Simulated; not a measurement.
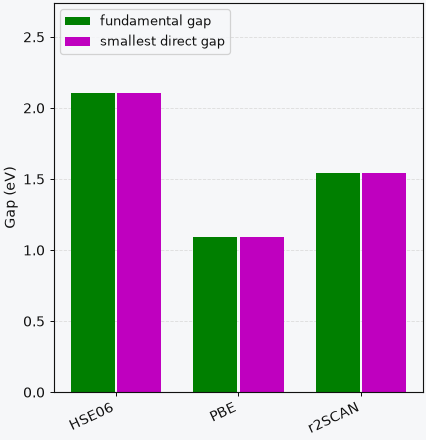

Gaps of CdS, space group F-43m, 2 atoms in the cell, zincblende type, at several levels of theory on one cell (plane waves and PAW; edges over the mesh and the special points).

### How does the gap depend on the level, and does its kind change?

In rising order: PBE 1.10 eV, r2SCAN 1.54 eV and HSE06 2.11 eV. It is direct at every level.

Cost: 3 timed runs behind this (inputs of 2 atoms) needed 2.1 to 90 s of wall time each, on 2 threads of Intel Xeon Platinum 8259CL (Skylake/Cascade Lake). The hosts were shared, so the times are rough. The program was a development build.
